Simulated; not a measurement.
```yaml
crystal:
  lattice:
    - [4.12718, 0.00000, 0.00000]
    - [0.00000, 4.12718, 0.00000]
    - [0.00000, 0.00000, 9.39131]
  atoms:
    - { symbol: Y, position: [0.00000, 0.00000, 0.00000] }
    - { symbol: Y, position: [0.50000, 0.50000, 0.50000] }
    - { symbol: Ru, position: [0.00000, 0.50000, 0.25000] }
    - { symbol: Ru, position: [0.50000, 0.00000, 0.75000] }
    - { symbol: Ru, position: [0.50000, 0.00000, 0.25000] }
    - { symbol: Ru, position: [0.00000, 0.50000, 0.75000] }
    - { symbol: Si, position: [0.00000, 0.00000, 0.36919] }
    - { symbol: Si, position: [0.50000, 0.50000, 0.86919] }
    - { symbol: Si, position: [0.00000, 0.00000, 0.63081] }
    - { symbol: Si, position: [0.50000, 0.50000, 0.13081] }
```

Space group I4/mmm; built by placing these elements on a known structure type; computed pressure about 3 GPa in this cell; computed without spin polarisation.

All numbers below come from DFT, PAW plane waves, PBEsol.

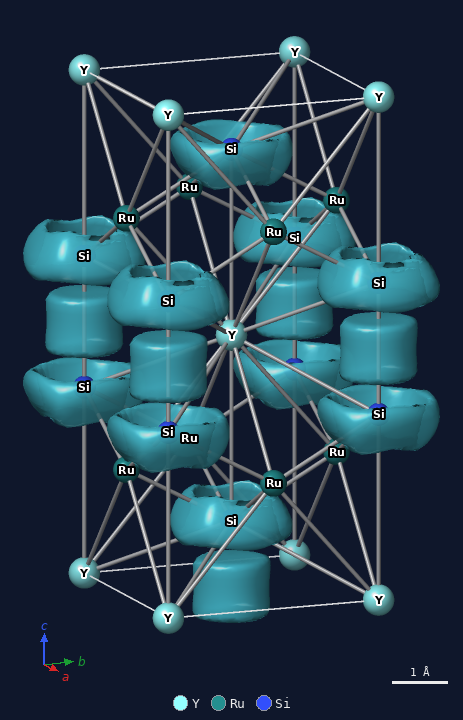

YSi$_{2}$Ru$_{2}$. Isosurface of the ELF at 0.65 (cyan), seen slightly off an axis. Core shells and regions of very low density are left out. Sticks mark near contacts.

Q: What do the ELF domains correspond to?

A: The surface consists of two regions between bonded Si–Si atoms and four regions wrapped around Si (the valence shell of each), counted in one cell of 10 atoms. Regions shared between cells count once. Along the contacts the grid gives the following. Si–Ru (2.35 Å): the ELF peaks at about 0.65 in the valence shell of Si, 0.9 Å from its nucleus, and is about 0.45 at the midpoint. Si–Si (2.46 Å): the ELF peaks at about 0.85 between the atoms.

Q: Metal or insulator at this level of theory?

A: It has no gap at the Fermi level at this level of theory.

The run behind this (5 atoms in its input) took 41 s (wall time) on 2 threads of Arm Neoverse V1, with a peak memory of 0.44 GiB. The command was `dft run input.yaml --threads 2 --pin off --max-ram 2560MiB --backend cpu --events-out ev --progress --plain --runs-dir out`. The host was shared, and the program was a development build.
